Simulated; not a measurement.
Ge64Mg: several calculations on one system

Part 1: Relaxation

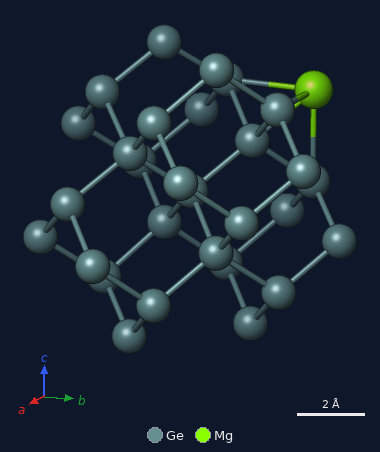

Starting structure of a defect cell of composition Ge64Mg (cell charge +3). The picture is a ball-and-stick view of the atoms within 5.0 Å of the atom that moves most (axes of the cell of the calculation (origin shifted)), seen slightly off an axis.

The calculation used DFT, PBEsol, PAW, plane waves.

Set-up: plane-wave cutoff 420 eV; k-point mesh 1 × 1 × 1; mesh shifted by (0.25, 0.25, 0.25); collinear spin; atoms relaxed in a fixed cell; force threshold 0.03 eV/Å; at most 80 steps.

```
Ge Mg
1.0
    11.35118    0.00000    0.00000
     0.00000   11.35118    0.00000
     0.00000    0.00000   11.35118
Ge Mg
64 1
Direct
  0.00206 0.99889 0.99969
  0.00082 0.99940 0.49925
  0.00024 0.50179 0.99869
  0.00178 0.49849 0.49964
  0.50011 0.99971 0.00353
  0.50154 0.99956 0.49592
  0.50106 0.50068 0.99922
  0.50181 0.50106 0.50194
  0.12185 0.12443 0.12591
  0.12732 0.12636 0.62627
  0.12599 0.62352 0.12668
  0.12592 0.62480 0.62577
  0.62051 0.12489 0.12847
  0.62780 0.12645 0.62350
  0.62434 0.62561 0.12742
  0.62477 0.62344 0.62474
  0.24983 0.24928 0.00043
  0.25252 0.25084 0.49947
  0.25044 0.75147 0.99761
  0.25113 0.75127 0.50019
  0.75261 0.24994 0.00169
  0.74959 0.25037 0.50059
  0.75164 0.74729 0.99750
  0.75113 0.74907 0.49658
  0.37901 0.37535 0.12258
  0.37863 0.37446 0.62771
  0.37259 0.87619 0.12861
  0.37500 0.87546 0.62504
  0.87573 0.37375 0.12347
  0.87550 0.37560 0.62436
  0.87506 0.87547 0.12796
  0.87781 0.87347 0.62687
  0.24699 0.00285 0.25222
  0.25148 0.99911 0.75052
  0.24866 0.49947 0.24947
  0.25011 0.49995 0.74929
  0.74777 0.00218 0.24937
  0.74964 0.00055 0.74991
  0.74879 0.49892 0.24759
  0.74879 0.50052 0.74820
  0.37336 0.12689 0.37646
  0.37513 0.12447 0.87436
  0.37090 0.62841 0.37713
  0.37581 0.62718 0.87575
  0.87505 0.12296 0.37302
  0.87657 0.12220 0.87437
  0.87621 0.62621 0.37459
  0.87641 0.62493 0.87466
  0.00219 0.25072 0.25105
  0.00132 0.24808 0.75346
  0.99929 0.74857 0.25013
  0.99921 0.74905 0.74969
  0.50280 0.25219 0.25094
  0.50337 0.24732 0.75100
  0.49950 0.75289 0.25003
  0.50349 0.75100 0.75145
  0.12951 0.37384 0.37617
  0.12303 0.37304 0.87112
  0.12572 0.87484 0.37401
  0.12347 0.87343 0.87369
  0.62430 0.37388 0.37498
  0.62427 0.37756 0.87580
  0.62320 0.87230 0.37618
  0.62530 0.87786 0.87293
  0.37444 0.37595 0.37198
```

**What does the optimiser find from here?**

After 4 accepted moves (5 points after the start) the energy has fallen by 1.031 eV per cell of the calculation. Largest force component: 1.5 eV/Å at the start, 0.0079 eV/Å at the end. 1 step only repeated the SCF at the same geometry. The largest move is that of Ge13, 0.18 Å along [3 −2 −3]. Largest moves by element: Ge 0.18 Å, Mg 0.04 Å. The lattice vectors keep their values. Near-neighbour distances that change, for instance: Ge53–Mg65 2.446 → 2.604 Å, Ge53–Ge61 2.407 → 2.535 Å, Ge25–Ge53 2.460 → 2.537 Å, Ge41–Mg65 2.828 → 2.896 Å. Among the angles between lasting bonds that change: Ge13–Ge37–Ge31 111.6° → 106.4°, Ge13–Ge5–Ge64 110.7° → 105.7°, Ge5–Ge13–Ge53 112.1° → 107.3°. The program noted that the starting moments weren't kept.

Step by step:

```tsv
step	E − E(0), meV/atom	largest force component, eV/Å	note
0	0.00	1.5084	
1	-15.25	0.2307	
2	-15.71	0.0961	
3	-15.76	0.0876	
4	-15.86	0.0079	
5	-15.86	0.0079	same geometry, SCF repeated
```

After the run, drawn alike:

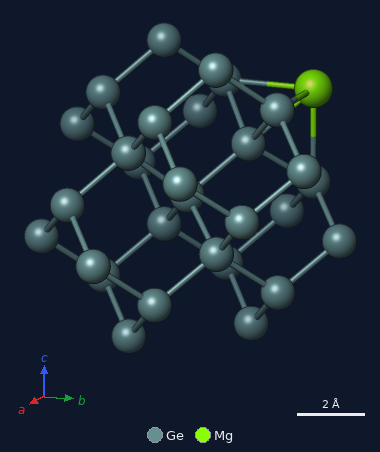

Limits of the set-up: the cell is charged, on a uniform background, and energies carry no finite-size correction.

Part 2: Relaxation

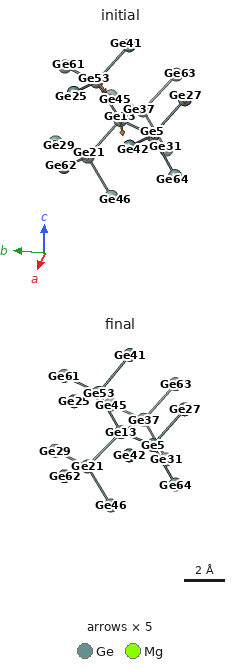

The structure of a defect cell of composition Ge64Mg (cell charge −1) before (top) and after (bottom) a relaxation, at one scale. The orange arrows give the displacements, 5 times their true length.

A ball-and-stick model of the atoms within 4.2 Å of the atom that moves most (axes of the cell of the calculation (origin shifted)), seen from a free direction.

The calculation used DFT, PBEsol, PAW, plane waves. Settings: plane-wave cutoff 420 eV; k-point mesh 1 × 1 × 1; mesh shifted by (0.25, 0.25, 0.25); collinear spin; atoms relaxed in a fixed cell; force threshold 0.03 eV/Å; at most 80 steps.

Q: What changed between the two?

A: The atom that moves furthest is Ge13 (0.20 Å along [3 −1 −2]). By element the largest moves are Ge 0.20 Å, Mg 0.03 Å. The cell doesn't change. Among the contacts that change: Ge53–Ge61 2.407 → 2.563 Å, Ge13–Ge21 2.517 → 2.435 Å, Ge25–Ge53 2.460 → 2.520 Å, Ge21–Ge29 2.416 → 2.473 Å. Among the angles between lasting bonds that change: Ge5–Ge13–Ge53 112.1° → 105.1°, Ge21–Ge13–Ge37 107.0° → 113.4°, Ge13–Ge5–Ge64 110.7° → 105.5°. After 3 geometry steps the energy has fallen by 1.043 eV per cell of the calculation. Largest force component: 1.2 eV/Å at the start, 0.028 eV/Å at the end. Cost: 5.5 s on 1 × NVIDIA GB200 with 8 threads of Arm Neoverse-V2, peak memory 2.2 GiB.

Limits of the set-up: the cell is charged, on a uniform background, and energies carry no finite-size correction.

Part 3: Defect

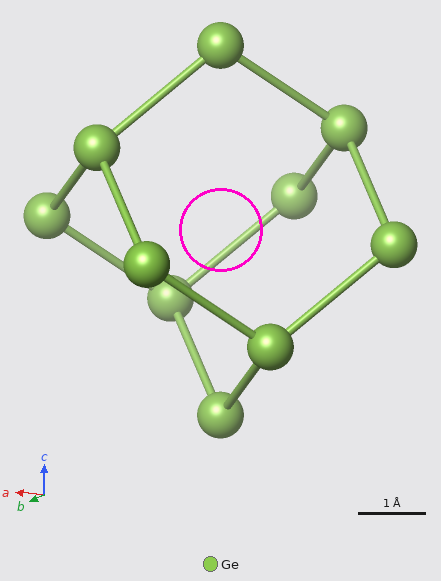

Perfect Ge. Style: ball-and-stick. Shown: the atoms within 3.8 Å of one point, from a free direction.

These are results of DFT, PBEsol, PAW, plane waves, not measurements. Set-up: plane-wave cutoff 420 eV; k-point mesh 1 × 1 × 1; mesh shifted by (0.25, 0.25, 0.25); collinear spin. Fermi-Dirac smearing of 0.01 eV. A uniform background neutralises the charged cell. The axes drawn are those of the host's conventional cell.

An extra magnesium atom is put between the host's atoms (an interstitial) at the ringed place, in charge state +3. The supercell has 64 sites, and the atoms are relaxed at the host's cell.

### Predict the relaxed surroundings of the defect.

The Mg atom starts at a place that has, in the undisturbed host, about 10 Ge at 2.45 to 2.84 Å around it and ends with 10 Ge at 2.60 to 2.90 Å. Of the host's atoms, a germanium atom moves furthest from its site, by 0.18 Å. The cell ends without a net magnetic moment.

The relaxed defect, seen from the same direction:

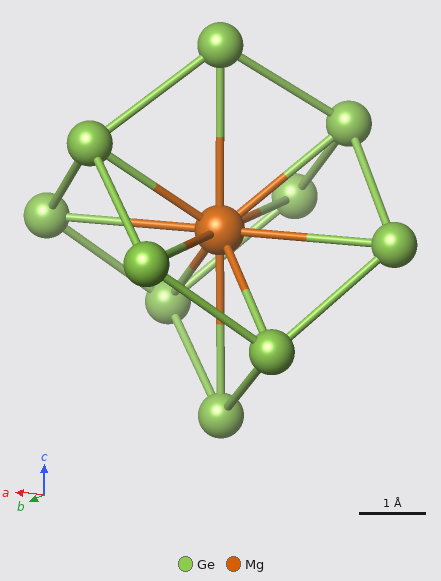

Limits of the set-up: the cell is charged, on a uniform background, and energies carry no finite-size correction.

Part 4: Defect

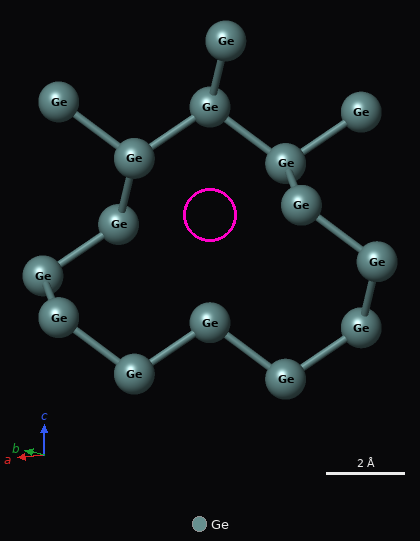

Perfect Ge. Style: ball-and-stick. Shown: the atoms within 5.4 Å of one point, in a slice 3.4 Å thick across the line of sight, from a free direction.

Computed with DFT, PBEsol, PAW, plane waves. Settings: plane-wave cutoff 420 eV; k-point mesh 1 × 1 × 1; mesh shifted by (0.25, 0.25, 0.25); collinear spin. Fermi-Dirac smearing of 0.01 eV. A uniform background neutralises the charged cell. The axes drawn are those of the host's conventional cell.

An extra magnesium atom is put between the host's atoms (an interstitial) at the ringed place, in charge state −1. The supercell has 64 sites, and the atoms are relaxed at the host's cell.

### Predict the relaxed surroundings of the defect.

The Mg atom starts at a place that has, in the undisturbed host, about 10 Ge at 2.45 to 2.84 Å around it and ends with 10 Ge at 2.61 to 2.90 Å. Of the host's atoms, a germanium atom moves furthest from its site, by 0.16 Å. The cell's net moment is 0.98 μB.

The relaxed defect, seen from the same direction:

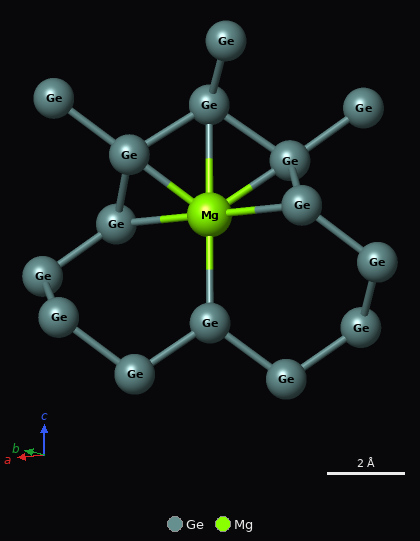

Limits of the set-up: the cell is charged, on a uniform background, and energies carry no finite-size correction.
